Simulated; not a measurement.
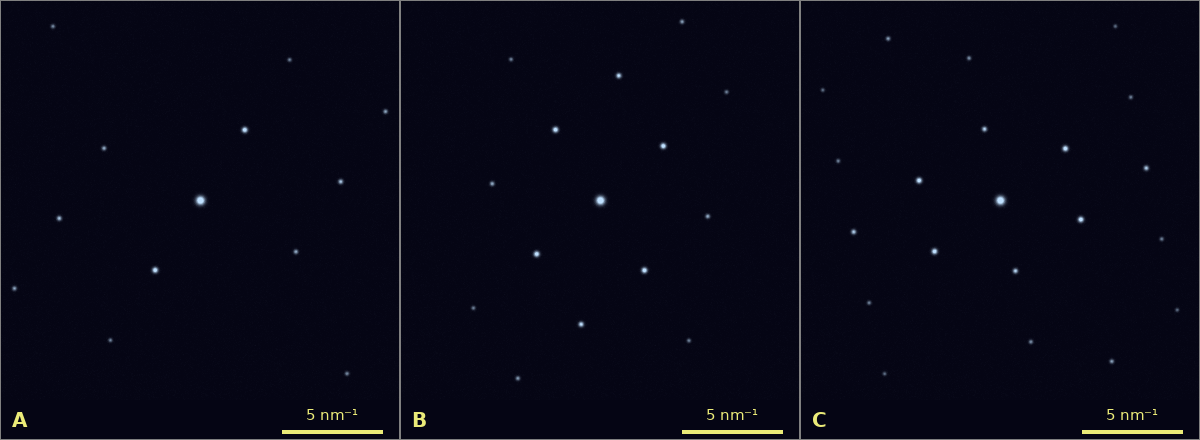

Computed electron diffraction patterns, 300 kV, single scattering only, B = 0.5 Å².

All three come from Ge, space group P6_3/mmc (No. 194), a = 3.181 Å, c = 4.920 Å (hexagonal axes). Structure: the geometry relaxed with the program, DFT, BLYP, plane waves (420 eV) with PAW, scalar-relativistic; the starting structure was generated, so it need not be a known form of this composition.

Question: Assign the zone axes [101], [211], [311] to A, B and C.

Answer: A is [311]: oblique net of 0 -1 1 at d = 2.40 Å and -1 1 2 at d = 1.84 Å, at 85.8°. B is [211]: centred rectangular net of 0 1 -1 at d = 2.40 Å and -1 1 1 at d = 2.40 Å, at 81.8°. C is [101]: centred rectangular net of 0 1 0 at d = 2.76 Å and 1 0 -1 at d = 2.40 Å, at 64.1°.

Cost: the BLYP relaxation behind this (2 atoms in its input) took 12 s of wall time on 2 threads of Arm Neoverse V2. The host was shared, and the program was a development build.
